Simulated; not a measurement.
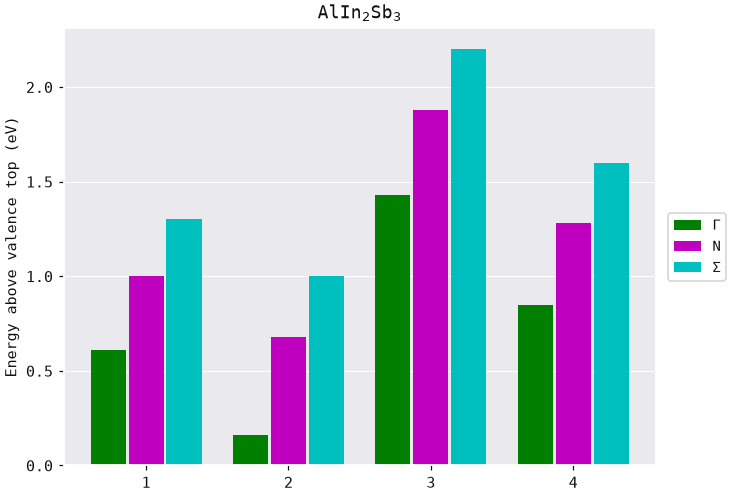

Lowest conduction level at each named k point, counted from the valence-band top at Γ, by several methods on one cell of AlIn₂Sb₃ (ordered alloy on zincblende lattice), space group I-4m2, 6 atoms in the primitive cell, relaxed with r2SCAN; a = 4.540 Å, c = 19.302 Å (tetragonal axes). All runs are without spin-orbit coupling and carry no moments. In reduced coordinates of the cell that was run, N is (0, 0.5, −0.5) and Σ is (−0.264, 0.264, −0.264).

**Which column is which method? They are HSE06, r2SCAN, PBE and PBE0.**

1 is r2SCAN; 2 is PBE; 3 is PBE0; 4 is HSE06.

```
method  program  Γ (eV)  N (eV)  Σ (eV)
   PBE  unnamed    0.16    0.68    1.00
r2SCAN  unnamed    0.61    1.00    1.30
 HSE06  unnamed    0.85    1.28    1.60
  PBE0  unnamed    1.43    1.88    2.20
```

**Does PBE0 shift these levels rigidly from PBE?**

The shifts are +1.27 eV at Γ, +1.20 eV at N and +1.20 eV at Σ, and at points that aren't plotted +1.16 eV (X), +1.19 eV (P), +1.17 eV (Z) and +1.16 eV (Y): over the named points that both runs hold, a spread of 0.12 eV on a mean of 1.19 eV, so one shift describes them well.

Settings. PBE: built-in PAW set, 8×8×8 k mesh, 420 eV cutoff, Fermi-Dirac smearing of 0.02 eV. r2SCAN: built-in PAW set, 8×8×8 k mesh, 500 eV cutoff, fixed occupations. HSE06: built-in PAW set, 4×4×4 k mesh, 420 eV cutoff, fixed occupations. PBE0: built-in PAW set, 4×4×4 k mesh, 420 eV cutoff, fixed occupations.

The cell was built by a generator and needn't be a form met in nature. Spin-orbit coupling is left out, which matters for Sb and In. r2SCAN, HSE06 and PBE0: the PAW data sets were made with another functional. LDA, GGA and most meta-GGA functionals understate gaps. HSE06 and PBE0: the k mesh is coarse, so the values aren't converged, least of all with exact exchange. In reduced coordinates of the cell that was run, X is (−0.5, 0.5, 0), P is (−0.25, 0.75, −0.25), Z is (0.5, 0.5, −0.5) and Y is (−0.5, 0.5, −0.028).

Wall times with 6 atoms in the input: PBE band structure, 29 s; r2SCAN single point, 31 s; PBE0 single point, 4.3 min; HSE06 single point, 4.7 min. They ran on 4 threads of Arm Neoverse V1. Launch command: `dft run input.yaml --threads 4 --pin off --max-ram 6451MiB --backend cpu --events-out ev --progress --plain --runs-dir out`. This isn't a like-for-like benchmark. The hosts were shared with other jobs. The program was a development build.
